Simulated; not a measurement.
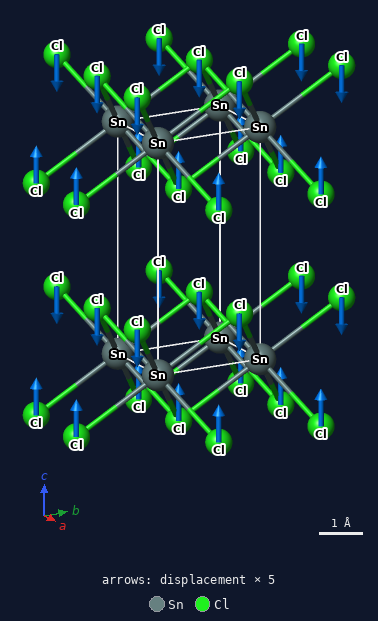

A relaxation of a crystal of SnCl2 (a generated structure, set up in P-3m1). The starting structure is drawn; blue arrows show the displacements (the part carried along by the change of the cell is left out), 5 times their true length.

A ball-and-stick model of the cell of the calculation, seen slightly off an axis.

Case: cell and atoms relaxed from a first guess.

Theory: DFT, PBE, PAW with the program's default frozen-core files, scalar-relativistic. Set-up: plane-wave cutoff 420 eV; k-point mesh 12 × 12 × 7; occupations fermi dirac; smearing width 0.05 eV; no spin polarisation; cell and atoms relaxed; force threshold 0.005 eV/Å; at most 80 steps.

Question: What happened in the run?

Answer: The largest moves relative to the cell, 0.18 Å, are those of Cl atoms. Sn stays in place. The volume changes by +83.3 %, with a = b 3.477 → 4.300 Å (+23.7 %), c 5.564 → 6.668 Å (+19.8 %). Some distances before and after: Cl–Sn 2.442 → 2.893 Å. Bond angles that change, for instance: Cl–Sn–Cl 89.2° → 84.0°, Sn–Cl–Sn 90.8° → 96.0°, Cl–Sn–Cl 90.8° → 96.0°. The space group stays P-3m1 (No. 164). The energy falls by 1317 meV per atom in 14 accepted moves (17 points after the start). The largest force component goes from 4.9 to 0.00077 eV/Å. Pressure: 49.38 GPa at the start and −0.01 GPa at the end. The line search rejected the trial step at point 7 of the run, counted from 0. The SCF was repeated twice at an unchanged geometry on a basis and grid sized afresh for the cell, which shifted the energy by 18.7 meV per atom at most.

The run behind this (3 atoms in its input) took 2.1 min on one thread (processor not recorded). The program was a development build.
